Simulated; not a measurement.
## Geometry relaxation, with input and output: Ta (part 1 of 2)

Ta (Fd-3m, 2 atoms in the cell), computed with DFT, PBE, PAW with the program's default frozen-core files, scalar-relativistic, no spin polarisation.

The structure was built on a prototype by a generator; it need not be a known phase. Its volume is 0.95 times that of the source entry. It belongs to a series of runs on one base structure; here: diamond relaxed under pressure, PAW files. Figures and captions count atoms from 1; the log counts them from 0 in places.

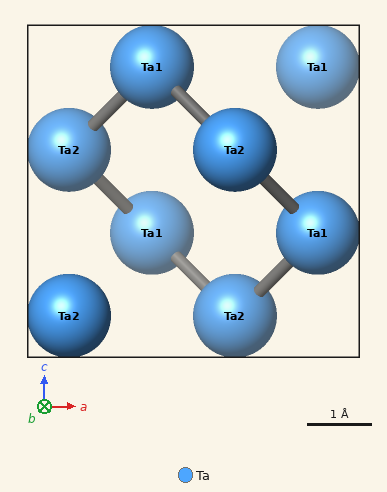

Fig. 1: The input geometry (ball-and-stick view of the cell 4 times as large as that of the calculation, set on its symmetry axes, along the b axis; atoms are numbered from 1 in the order of the input).

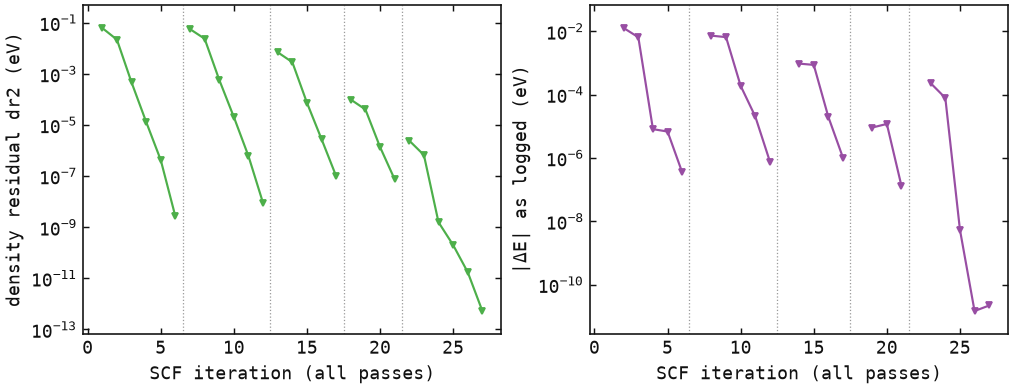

Fig. 2: Convergence of the self-consistent field: density residual dr2 and size of the energy change against the SCF iteration. The dotted lines part the SCF passes of the relaxation: geometry steps, rejected trials and re-solves on a re-selected basis. The 5 passes take 4 to 6 iterations each, 27 in all.

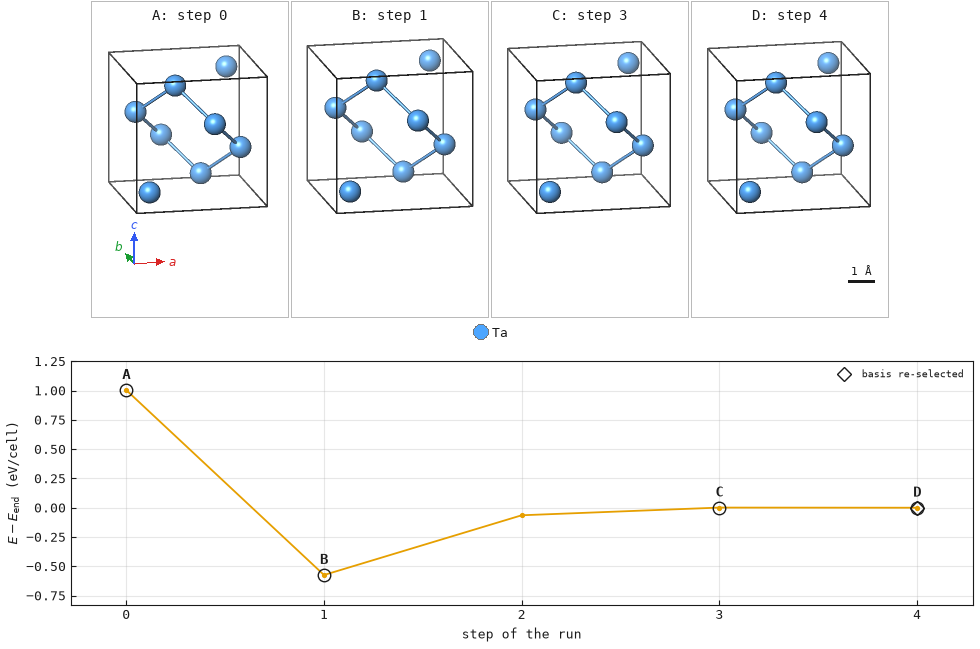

Fig. 3: Frames of the relaxation (ball-and-stick view of the cell 4 times as large as that of the calculation, set on its symmetry axes, seen slightly off an axis) above the curves, on which the letters mark them (the first geometry is step 0 here and step 1 in the log).

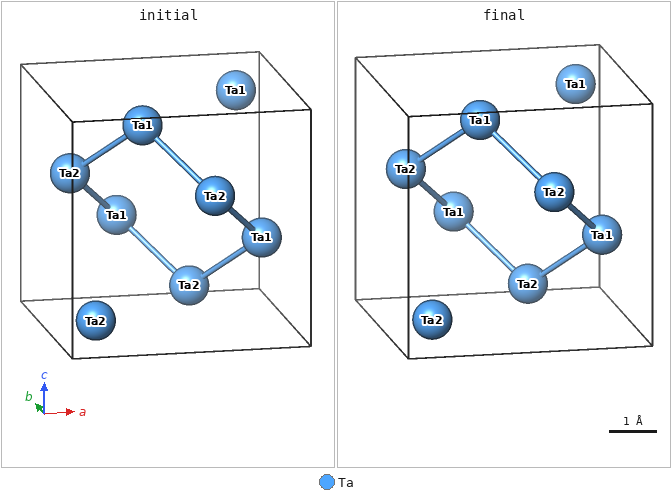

Fig. 4: Before (left) and after (right) the relaxation, at one scale (ball-and-stick view of the cell 4 times as large as that of the calculation, set on its symmetry axes, seen slightly off an axis). No atom moves by more than 0.005 Å relative to the cell. The drawn cell changes as follows: a = b = c 5.237 → 5.358 Å (+2.3 %); the volume changes by +7.1 %. Among the contacts that change: Ta1–Ta2 2.268 → 2.320 Å. The space group stays Fd-3m (No. 227). After 3 geometry steps the energy has fallen by 1.003 eV per cell of the calculation. All forces vanish by symmetry, so only the cell relaxes. The pressure goes from 73.75 to 54.02 GPa. A last SCF at the same geometry on a re-selected plane-wave basis shifts the energy by −1.2 meV per cell of the calculation. (Atoms are counted from 1 in the order of the input.)

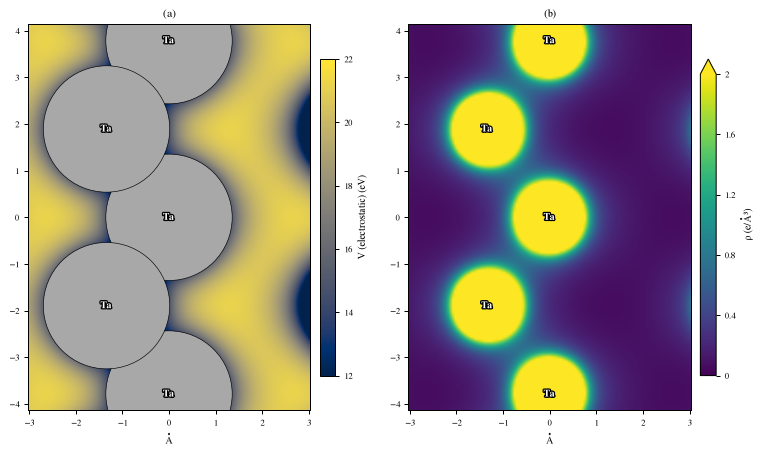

Fig. 5: (a) electrostatic potential (local pseudopotential plus Hartree) felt by an electron; (b) valence electron density on the (011) plane of the conventional cell. Grey discs, where drawn, cover atomic cores. The section cuts through Ta sites. Ta–Ta (2.32 Å): the density is about 0.76 e/Å³ at the midpoint. Away from the nuclei the density in this plane falls to 0.07 e/Å³ at its lowest. Outside the cores the potential energy rises away from the atoms and is highest about 2.3 Å from the nearest atoms; outside the discs it spans about 9 eV, and its zero is arbitrary. The plotted fields are those of the smooth pseudo-waves, so they aren't physical inside the PAW spheres.

The input that produced these results follows, with the program's output.

## Input file
```yaml
crystal:
  lattice:
    - [0.0, 2.6185550174, 2.6185550174]
    - [2.6185550174, 0.0, 2.6185550174]
    - [2.6185550174, 2.6185550174, 0.0]
  atoms:
    - { symbol: Ta, position: [-0.125, -0.125, -0.125] }
    - { symbol: Ta, position: [0.125, 0.125, 0.125] }
kpoints:
  mp_grid: { grid: [13, 13, 13] }
scf:
  occupations: { method: fermi_dirac, width: 0.08 }
hamiltonian:
  xc: pbe
  pseudopotentials: { kind: paw }
output:
  forces: true
  stress: true
  eigenvalues: true
  write_density: true
  write_potential: true
  elf: true
  volumetric_format: npy
relax:
  f_tol: 0.005
  max_steps: 40
  cell: { p_target: 54.0, stress_tol: 0.03 }
```

Launched with:
```bash
dft run input.yaml --threads 1 --pin off --max-ram 3584MiB --backend cpu --events-out ev --progress --plain --runs-dir out
```

## The program's output
```
Engine: dft, x86_64-unknown-linux-gnu
Pseudopotentials: kind: paw
Pseudopotential: Ta, paw, valence charge 13, recommended cutoff 420 eV (normal), Ta.paw
Functional definition: PBE
  parameter kappa = 0.804
  parameter beta = 0.06672455060314922
  exchange = pbe_x(kappa = kappa, mu = beta*pi^2/3)
  correlation = pbe_c(beta = beta)
Crystal: 2 atoms, lattice volume = 35.910 Å³
Basis set: ecut = 420 eV, 725 PW (Γ), exchange–correlation on 50×50×50 points (8 copies of the dense FFT grid, shifted against one another)
Bands: 17, of which v1, the nominal top of the filled ones, is band 13 counted from 1 (12 counted from 0)
Symmetry: 48 space group operations
Space group: Fd-3m (ITA 227), of the structure as read, at distance tolerance 3.3e-5 Å
k-points: 84 of 2197
Non-local potential: Ta, projectors of the file, l = 0: 3, l = 1: 2, l = 2: 2, l = 3: 1
PAW form: soft (Blöchl's): semilocal exchange-correlation on the pseudo side does not see the compensation charge
PAW one-centre angular grid: Ta, 590 points (default); XC on 64 Gauss nodes
Initial density: superposition of atomic densities (neutral atoms: chi_scale 0, normalization atom), corrected by the library's trained network
Initial wavefunctions: pseudopotential atomic-orbital guess
Functional: x = pbe(κ = 0.804, μ = 0.2195149727645171), c = pbe(β = 0.06672455060314922)
SCF iter   1: F=—  HF=-19855.486676 eV  |F-HF|=—  |Δ(HF+E_count)|=         —  Δρ=1.17e-2  dr2=6.20e-2  ethr=1.77e-3  ⟨swp⟩=5.2  Hψ=7210  notcnv=0
preconditioner: auto → Kerker (q_TF=auto, 2.585 Å⁻¹)  [metal: Δε(μ)=0.031 eV  Ē_g=4.786 eV  σ=0.080 eV  W_gap=0.10  n_scr=14 (ndim 8)  ℏωp=19.6 eV  f_vac=0.000  D(μ)=1.94/eV (n_scr^D=14)]
SCF iter   2: F=—  HF=-19855.474052 eV  |F-HF|=—  |Δ(HF+E_count)|=   1.26e-2  Δρ=6.59e-3  dr2=2.18e-2  ethr=2.39e-4  ⟨swp⟩=1.0  Hψ=2100  notcnv=0
SCF iter   3: F=—  HF=-19855.467603 eV  |F-HF|=—  |Δ(HF+E_count)|=   6.45e-3  Δρ=9.94e-4  dr2=4.65e-4  ethr=8.37e-5  ⟨swp⟩=2.0  Hψ=1894  notcnv=0
SCF iter   4: F=—  HF=-19855.467595 eV  |F-HF|=—  |Δ(HF+E_count)|=   8.08e-6  Δρ=2.39e-4  dr2=1.32e-5  ethr=1.79e-6  ⟨swp⟩=2.0  Hψ=1862  notcnv=0
SCF iter   5: F=—  HF=-19855.467602 eV  |F-HF|=—  |Δ(HF+E_count)|=   6.79e-6  Δρ=3.95e-5  dr2=4.21e-7  ethr=5.09e-8  ⟨swp⟩=2.1  Hψ=1652  notcnv=0
SCF iter   6: F=-19855.467602 eV  HF=-19855.467602 eV  |F-HF|=2.44e-9  |Δ(HF+E_count)|=   3.50e-7  Δρ=4.13e-6  dr2=2.62e-9  ethr=3.85e-10  ⟨swp⟩=10.1  Hψ=9798  notcnv=0
SCF 1 converged in 6 iterations: F = -19855.467602 eV  dr2 = 2.62e-9
  greatest PAW one-centre occupation: 1.000 electrons in one spin orbital (limit 2), on the Ta atom at site 1 (counted from 0), in its partial waves of l = 0
relax step   1: F+E_penalty+E_count = -19855.46760189 eV  Δ(F+E_penalty+E_count) = +0.000e0 eV  max|allowed force component| = 5.551e-17 eV/Å  Δτ_max = 0.0000 Å  P = +73.754 GPa  Ω = 35.910 Å³  (6 SCF iters, dr2 threshold 1.00e-7 eV, accepted)
Crystal: 2 atoms, lattice volume = 40.363 Å³
Basis set: ecut = 420 eV, 749 PW (Γ), exchange–correlation on 50×50×50 points (8 copies of the dense FFT grid, shifted against one another)
Initial density: handed on by an earlier stage of this run
Initial wavefunctions: those handed on with the density
iter 1 solved again at ethr=2.23e-4 eV; its pass at ethr=3.10e-3 eV (dr2=5.80e-2 eV) is discarded
SCF iter   1: F=—  HF=-19857.059449 eV  |F-HF|=—  |Δ(HF+E_count)|=         —  Δρ=8.58e-3  dr2=5.63e-2  ethr=2.23e-4  ⟨swp⟩=1.0  Hψ=9360  notcnv=0
preconditioner: auto → Kerker (q_TF=auto, 2.535 Å⁻¹)  [metal: Δε(μ)=0.008 eV  Ē_g=4.178 eV  σ=0.080 eV  W_gap=0.03  n_scr=14 (ndim 8)  ℏωp=18.5 eV  f_vac=0.000  D(μ)=3.13/eV (n_scr^D=26)]
SCF iter   2: F=—  HF=-19857.052209 eV  |F-HF|=—  |Δ(HF+E_count)|=   7.24e-3  Δρ=5.50e-3  dr2=2.37e-2  ethr=2.17e-4  ⟨swp⟩=1.0  Hψ=1428  notcnv=0
SCF iter   3: F=—  HF=-19857.045695 eV  |F-HF|=—  |Δ(HF+E_count)|=   6.51e-3  Δρ=1.10e-3  dr2=5.83e-4  ethr=9.10e-5  ⟨swp⟩=2.0  Hψ=1863  notcnv=0
SCF iter   4: F=—  HF=-19857.045883 eV  |F-HF|=—  |Δ(HF+E_count)|=   1.88e-4  Δρ=2.69e-4  dr2=2.04e-5  ethr=2.24e-6  ⟨swp⟩=2.0  Hψ=1804  notcnv=0
SCF iter   5: F=—  HF=-19857.045903 eV  |F-HF|=—  |Δ(HF+E_count)|=   2.03e-5  Δρ=4.22e-5  dr2=6.04e-7  ethr=7.83e-8  ⟨swp⟩=2.2  Hψ=1762  notcnv=0
SCF iter   6: F=-19857.045904 eV  HF=-19857.045904 eV  |F-HF|=1.49e-8  |Δ(HF+E_count)|=   7.66e-7  Δρ=6.28e-6  dr2=8.69e-9  ethr=7.69e-10  ⟨swp⟩=10.1  Hψ=9775  notcnv=0
SCF 2 converged in 6 iterations: F = -19857.045904 eV  dr2 = 8.69e-9
relax step   2: F+E_penalty+E_count = -19857.04590391 eV  Δ(F+E_penalty+E_count) = -1.578e0 eV  max|allowed force component| = 3.701e-16 eV/Å  Δτ_max = 0.0000 Å  P = +42.980 GPa  Ω = 40.363 Å³  energy of the carried Pulay correction = -1.649e-3 eV  (6 SCF iters, dr2 threshold 2.00e-7 eV, accepted)
Crystal: 2 atoms, lattice volume = 38.647 Å³
iter 1 solved again at ethr=2.63e-5 eV; its pass at ethr=3.10e-3 eV (dr2=6.85e-3 eV) is discarded
SCF iter   1: F=—  HF=-19856.537860 eV  |F-HF|=—  |Δ(HF+E_count)|=         —  Δρ=3.16e-3  dr2=6.98e-3  ethr=2.63e-5  ⟨swp⟩=1.0  Hψ=9078  notcnv=0
preconditioner: auto → Kerker (q_TF=auto, 2.554 Å⁻¹)  [metal: Δε(μ)=0.001 eV  Ē_g=4.377 eV  σ=0.080 eV  W_gap=0.00  n_scr=14 (ndim 8)  ℏωp=18.9 eV  f_vac=0.000  D(μ)=2.56/eV (n_scr^D=26)]
SCF iter   2: F=—  HF=-19856.536911 eV  |F-HF|=—  |Δ(HF+E_count)|=   9.48e-4  Δρ=1.99e-3  dr2=2.86e-3  ethr=2.63e-5  ⟨swp⟩=1.0  Hψ=1428  notcnv=0
SCF iter   3: F=—  HF=-19856.536046 eV  |F-HF|=—  |Δ(HF+E_count)|=   8.65e-4  Δρ=3.85e-4  dr2=7.38e-5  ethr=1.10e-5  ⟨swp⟩=2.0  Hψ=1860  notcnv=0
SCF iter   4: F=—  HF=-19856.536066 eV  |F-HF|=—  |Δ(HF+E_count)|=   1.96e-5  Δρ=9.93e-5  dr2=2.77e-6  ethr=2.84e-7  ⟨swp⟩=2.0  Hψ=1839  notcnv=0
SCF iter   5: F=-19856.536067 eV  HF=-19856.536067 eV  |F-HF|=8.11e-8  |Δ(HF+E_count)|=   1.01e-6  Δρ=1.66e-5  dr2=9.87e-8  ethr=7.69e-10  ⟨swp⟩=7.3  Hψ=9572  notcnv=0
SCF 3 converged in 5 iterations: F = -19856.536067 eV  dr2 = 9.87e-8
relax step   3: F+E_penalty+E_count = -19856.53606691 eV  Δ(F+E_penalty+E_count) = +5.098e-1 eV  max|allowed force component| = 4.441e-16 eV/Å  Δτ_max = 0.0000 Å  P = +52.713 GPa  Ω = 38.647 Å³  energy of the carried Pulay correction = -1.037e-3 eV  (5 SCF iters, dr2 threshold 2.00e-7 eV, accepted)
Crystal: 2 atoms, lattice volume = 38.449 Å³
iter 1 solved again at ethr=3.92e-7 eV; its pass at ethr=3.10e-3 eV (dr2=1.02e-4 eV) is discarded
```

Run time: the run behind this (2 atoms in its input) took 12 s on one thread of Intel Xeon Platinum 8488C (Sapphire Rapids), with a peak memory of 0.4 GiB. The host was shared, and the program was a development build.
